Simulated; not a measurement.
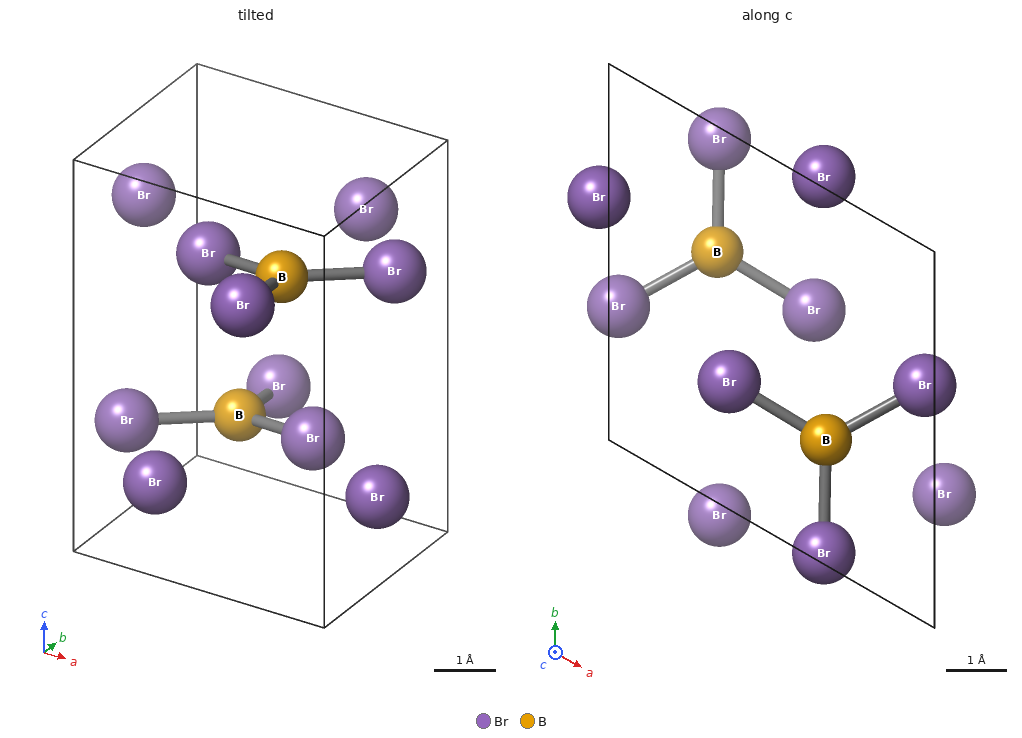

Crystal structure, ball-and-stick style, seen slightly off an axis and along the c axis. The edges of the conventional unit cell are marked. Some atoms of the next cells are drawn as well. Cell: a = 6.32 Å, b = 6.32 Å, c = 6.73 Å, α = 90.00°, β = 90.00°, γ = 120.00°.

The geometry is that of a generated cell, made by putting these elements into a known structure type (the compound may or may not exist in this form), without relaxation. It was run through an electronic-structure code as a DFT input.

### State composition, symmetry and coordination.

The formula is BBr3. Space group P6_3/m (No. 176), lattice primitive hexagonal. One cell contains 2 B, 6 Br, 8 atoms in all. Br bonds to one B at about 1.9 Å. The B atoms are each bonded to three Br in a trigonal planar arrangement at about 1.9 Å. The bonds build separate BBr3 groups.

All computed values are from DFT, PAW plane waves, r2SCAN. Settings: plane-wave cutoff 500 eV, 5×5×4 k-mesh, Fermi-Dirac smearing of 0.1 eV, no spin polarisation.

### What is the band gap, if any?

An insulator at this level, with a gap of 3.79 eV on the k-mesh.

### Give the Bader charge of each element.

B +1.74 e; Br -0.58 e.

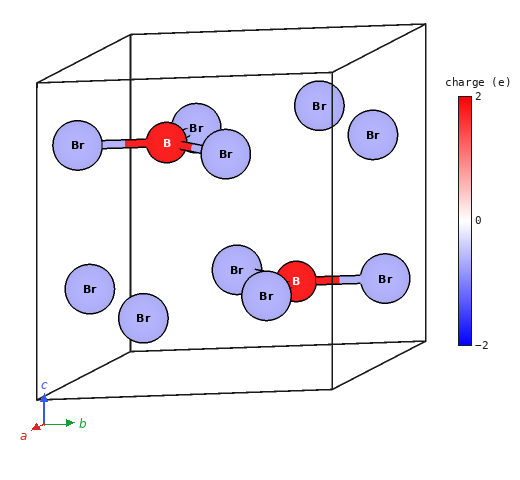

The atoms coloured by those charges. The run's cell of 8 atoms is drawn.

### Has the structure come to rest?

No. The largest force is 0.11 eV/Å, on Br. The pressure is 1.1 GPa, so the cell would expand.

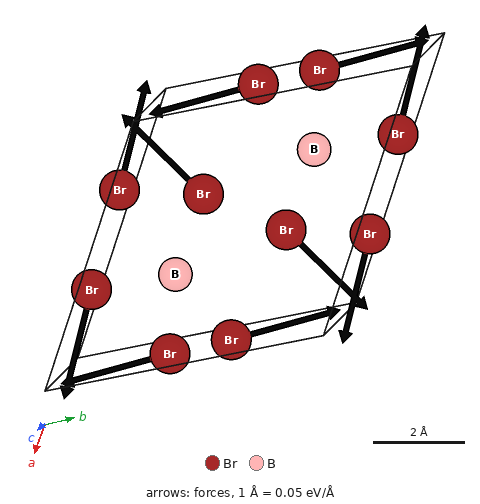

The forces as arrows. The run's cell of 8 atoms is drawn.

The run behind this (8 atoms in its input) took 3.3 min (wall time) on one thread (processor not recorded). The program was a development build.
